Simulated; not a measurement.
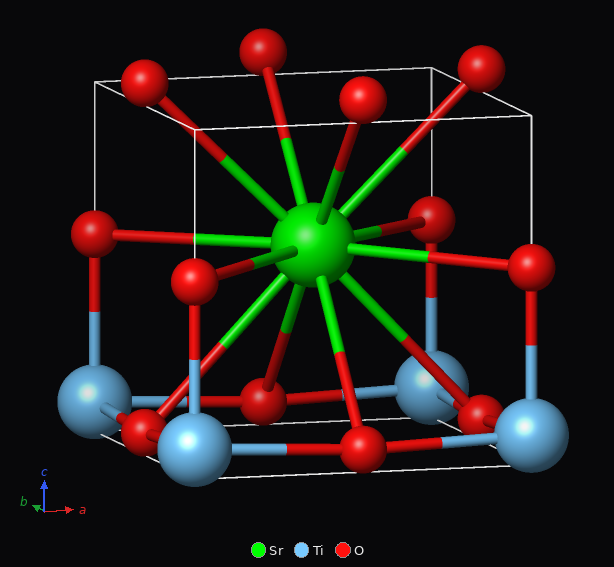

Structure drawing (ball-and-stick), viewed slightly off an axis. The frame is the conventional unit cell; atoms at its boundary are shown with their periodic copies.

SrTiO$_{3}$, space group P4mm (No. 99), a = 3.904 Å, b = 3.904 Å, c = 3.923 Å, α = 90.00°, β = 90.00°, γ = 90.00°. Origin of the cell: a structure type filled with these elements by a generator (whether the compound takes this form wasn't checked). Earlier steps of the study may have refined or changed the cell and positions. It was the input of a calculation with the program.

This one geometry was computed with an electronic-structure code (DFT, plane waves, PAW) at five levels of theory: PBE, r2SCAN, HSE06, PBE0 and PBE with spin-orbit coupling. It was relaxed beforehand with r2SCAN.

**Which level gives the highest pressure at this volume, and what does that say about its equilibrium volume?**

Highest: PBE (4.0 GPa) and PBE with spin-orbit coupling (4.0 GPa), which points to the largest equilibrium volume. Lowest, with the smallest volume: HSE06 (-1.7 GPa) and PBE0 (-1.9 GPa). Levels within 0.5 GPa of each other can't be told apart.

**How does the band gap change with the level of theory?**

PBE with spin-orbit coupling: a gap of 1.90 eV, indirect; PBE: a gap of 1.90 eV, indirect; r2SCAN: a gap of 2.28 eV, indirect; HSE06: a gap of 3.35 eV, indirect; PBE0: a gap of 4.10 eV, indirect.

**Collect the results in a table.**

| level | cutoff (eV) | k-mesh of the run's cell | gap (eV) | pressure (GPa) |
| --- | --- | --- | --- | --- |
| PBE | 420 | 6×6×6 | 1.90 | 4.0 |
| r2SCAN | 500 | 6×6×6 | 2.28 | 0.0 |
| HSE06 | 420 | 4×4×4 | 3.35 | -1.7 |
| PBE0 | 420 | 4×4×4 | 4.10 | -1.9 |
| PBE with spin-orbit coupling | 420 | 6×6×6 | 1.90 | 4.0 |

Gaps are taken on the k-mesh, the band path or extra points of each run.

Timing: 5 timed runs behind this (inputs of 5 atoms) took 5.2 to 34 s of wall time each (median 16 s), on 2 threads of AMD EPYC 7R13 (Zen 3), plus one NVIDIA H100 GPU for 3 of the runs. Of these: PBE band structure, 5.2 s on 2 threads; r2SCAN single point, 7.5 s on 2 threads; PBE0 single point, 33 s on one NVIDIA H100 GPU, with 2 threads; HSE06 single point, 34 s on one NVIDIA H100 GPU, with 2 threads. The times give a sense of scale, and aren't a controlled comparison. The hosts were shared, so the times are rough. The program was a development build.
